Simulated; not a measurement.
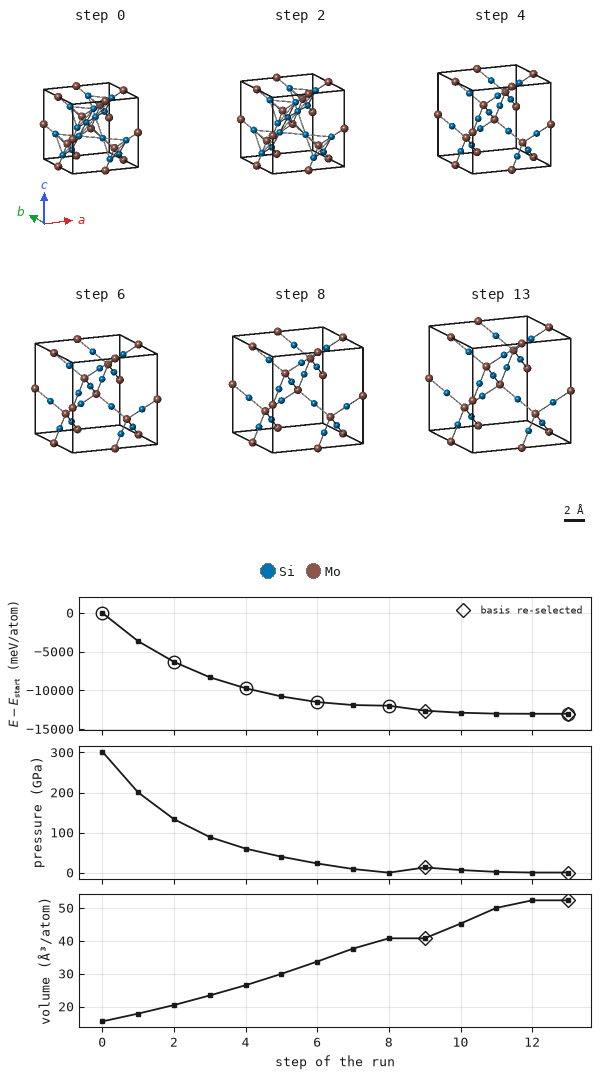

Frames of a relaxation of a crystal of Si2Mo (built on the beta-cristobalite_227 type) (coarse preliminary run), marked on the history of the run. A ball-and-stick model of the conventional cell (4 times the calculation's cell), seen slightly off an axis. Lengths and directions refer to the drawn axes.

Case: beta-cristobalite type (Fd-3m, No. 227).

Method: DFT PBE, scalar-relativistic, plane waves, PAW. (plane-wave cutoff 420 eV; k-point mesh 4 × 4 × 4; occupations gaussian; smearing width 0.1 eV; no spin polarisation; cell and atoms relaxed; force threshold 0.04 eV/Å; at most 70 steps)

> What happens along the run?

After 11 accepted moves (13 points after the start) the energy has fallen by 13033 meV per atom. All forces vanish by symmetry, so only the cell relaxes. Pressure: 302.16 GPa at the start and 0.33 GPa at the end. At 2 points the geometry stayed and the basis and grid were re-selected for the new cell (energy shift of 638 meV per atom at most each time). No atom moves by more than 0.005 Å relative to the cell. Cell: a = b = c 7.187 → 10.789 Å (+50.1 %). Volume +238.3 %. Some distances before and after: Si–Si 2.541 → 3.815 Å, Mo–Si 1.556 → 2.336 Å. The space group stays Fd-3m (No. 227). Energy changes below include the shifts from bases selected anew. From step 0 to 2: volume +32.2 %, energy −6321 meV per atom. From step 2 to 4: volume +29.5 %, energy −3409 meV per atom. From step 4 to 6: volume +27.2 %, energy −1787 meV per atom. From step 6 to 8: volume +21.0 %, energy −472 meV per atom. From step 8 to 13: volume +28.4 %, energy −1043 meV per atom.

| step | E − E(0), meV/atom | pressure, GPa | volume, Å³/atom | note |
| --- | --- | --- | --- | --- |
| 0 | 0.00 | 302.16 | 15.468 |  |
| 1 | -3654.48 | 200.17 | 17.842 |  |
| 2 | -6321.09 | 133.53 | 20.448 |  |
| 3 | -8314.04 | 88.80 | 23.372 |  |
| 4 | -9730.42 | 60.00 | 26.479 |  |
| 5 | -10792.09 | 39.74 | 29.940 |  |
| 6 | -11517.73 | 22.89 | 33.690 |  |
| 7 | -11904.06 | 9.08 | 37.636 |  |
| 8 | -11989.97 | -0.01 | 40.768 |  |
| 9 | -12628.42 | 12.85 | 40.768 | same geometry, new basis |
| 10 | -12893.30 | 6.56 | 45.238 |  |
| 11 | -13014.81 | 1.93 | 50.024 |  |
| 12 | -13029.93 | 0.27 | 52.330 |  |
| 13 | -13032.54 | 0.33 | 52.330 | same geometry, new basis |

Time and hardware: the PBE cell relaxation behind this (6 atoms in its input) took 22 s on one thread of Intel Xeon 6975P-C (Granite Rapids), with a peak memory of 0.57 GiB. Launch command: `dft run input.yaml --threads 1 --pin off --max-ram 2560MiB --backend cpu --events-out ev --progress --plain --runs-dir out`. The host was shared, so the time is rough. The program was a development build.
